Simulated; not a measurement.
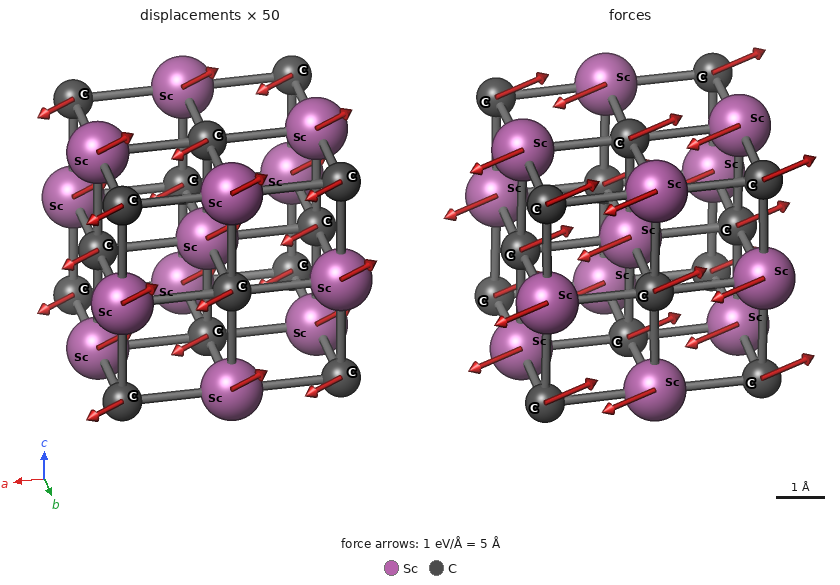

Left: a crystal of ScC (built on the rocksalt type), with red arrows for the displacements applied to it (without the part that the change of the cell carries along). Right: the displaced structure with the computed forces. Besides, the cell is strained by +1.9 % roughly along [1 −1 −3], +1.0 % along [0 2 −1], −1.2 % roughly along [3 0 1] (volume +1.6 %). A ball-and-stick model of the conventional cell (4 times the calculation's cell), seen from a free direction. Lengths and directions refer to the drawn axes.

Computed with an electronic-structure code, DFT PBE, scalar-relativistic, plane waves, PAW. Settings: plane-wave cutoff 420 eV; k-point mesh 12 × 12 × 12; occupations gaussian; smearing width 0.05 eV; no spin polarisation.

Question: How do the forces relate to the distortion?

Answer: Atoms are displaced by 0.02 Å relative to the cell: C 0.02 Å along [2 1 0], Sc 0.02 Å along [−2 −1 0]. No relaxation follows. Some distances before and after: C–Sc 2.340 → 2.282 to 2.384 Å. The space group (tolerance 0.01 Å) goes from Fm-3m (No. 225) to P1 (No. 1). Energy change: +7.8 meV per atom. The pressure goes from 0.0 to −2.1 GPa. The principal stresses (compression positive) are 1.2 GPa roughly along a, −3.1 GPa along [0 3 −1], −4.4 GPa roughly along [0 1 3]. The largest forces, 0.27 eV/Å, act on Sc and C; on the Sc atom it points roughly along [2 1 0]. The forces point mostly back against the displacements (cosine −1.00).

Cost: of two timed runs behind this (PBE single point; inputs of 2 atoms), the shorter took 0.72 s of wall time and the longer 9.5 s, on 2 threads of Intel Xeon Platinum 8488C (Sapphire Rapids). Launch command: `dft run input.yaml --threads 2 --pin off --max-ram 2662MiB --backend cpu --events-out ev --progress --plain --runs-dir out`. The hosts were shared, and the program was a development build.
